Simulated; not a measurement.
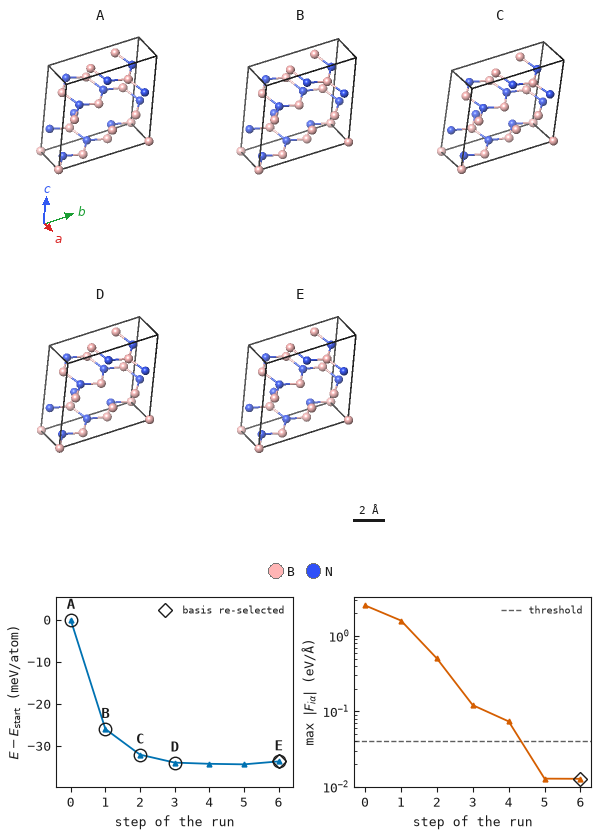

Frames of a relaxation of solid B₁₂N₁₁ (a generated structure, set up in P1) (coarse preliminary run), marked on the history of the run. Style: ball-and-stick. Shown: the cell of the calculation (origin shifted), slightly off an axis.

Case: 1 of 12 N atoms taken out at random.

Theory: DFT PBE+D3(BJ), scalar-relativistic, plane waves, PAW. Settings: plane-wave cutoff 420 eV; k-point mesh 3 × 3 × 2; occupations gaussian; smearing width 0.1 eV; mesh shifted by (0, 0, 0.5); no spin polarisation; cell and atoms relaxed; force threshold 0.04 eV/Å; at most 50 steps.

Describe the path.

Answer. Over 5 accepted moves (6 points after the start) the energy falls by 33.7 meV per atom. Largest force component: 2.5 eV/Å at the start, 0.013 eV/Å at the end. The pressure goes from −3.08 to −0.14 GPa. At 1 point the geometry stayed and the basis and grid were re-selected for the new cell (energy shift of 0.7 meV per atom at most each time). The largest move relative to the cell is that of a B atom, 0.17 Å along [2 2 −1]. By element the largest moves are B 0.17 Å, N 0.08 Å. The volume changes by −2.5 %, with a 6.170 → 6.124 Å (−0.8 %), b 6.170 → 6.120 Å (−0.8 %), c 6.747 → 6.714 Å (−0.5 %), α 66.7° → 66.4°, β 66.7° → 66.3°, γ 75.1° → 74.9°. Some distances before and after: B–N 1.377 → 1.450 Å, B–N 1.493 → 1.428 Å, B–N 1.403 → 1.450 Å, B–N 1.501 → 1.457 Å. Among the angles between lasting bonds that change: N–B–N 123.4° → 114.4°, N–B–N 123.2° → 114.8°, B–N–B 122.6° → 116.8°. The space group, which depends on the tolerance, stays P1 (No. 1). Cost: 24 s on 4 threads of Intel(R) Xeon(R) Platinum 8488C (Sapphire Rapids), on a shared host, peak memory 0.69 GiB. Energy changes below include the shifts from bases selected anew. From step 0 to 1: B atoms move most (0.09 Å), volume −2.5 %, energy −26.0 meV per atom. From step 1 to 2: a B atom moves most (0.12 Å), volume −1.4 %, energy −6.1 meV per atom. From step 2 to 3: a B atom moves most (0.04 Å), volume +1.8 %, energy −1.9 meV per atom. From step 3 to 6: an N atom moves most (0.02 Å), volume −0.5 %, energy +0.3 meV per atom.

Limits of the set-up: the k-point mesh may be coarse for a cell with partly filled bands.
